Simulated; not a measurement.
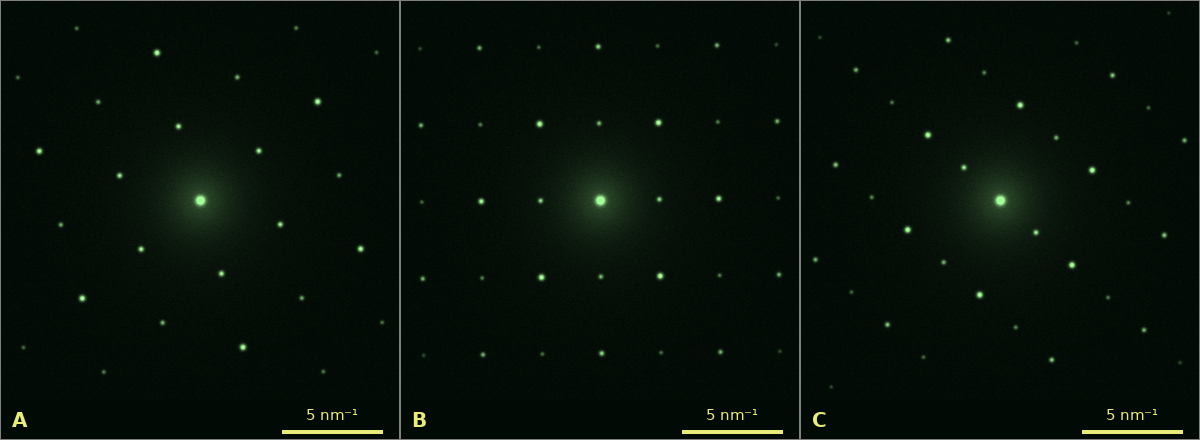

Simulated selected-area electron diffraction patterns (120 kV, kinematic approximation, thin crystal, B = 0.5 Å² for all atoms).

All three come from V, space group P4/mmm (No. 123), a = 3.37 Å, c = 4.12 Å. Structure: coordinates from a relaxation with the program, DFT PBE, scalar-relativistic, plane waves, PAW; the starting structure was generated, so it need not be a known form of this composition.

> Assign the zone axes [101], [110], [111] to A, B and C.

A is [111]: centred rectangular net of -1 0 1 at d = 2.61 Å and 0 -1 1 at d = 2.61 Å, at 66.4°. B is [101]: rectangular net of 0 1 0 at d = 3.37 Å and 1 0 -1 at d = 2.61 Å, at 90.0°. C is [110]: rectangular net of 0 0 1 at d = 4.12 Å and 1 -1 0 at d = 2.38 Å, at 90.0°.

Timing: the PBE cell relaxation behind this (3 atoms in its input) took 13 s of wall time on 4 threads (processor not recorded). The program was a development build.
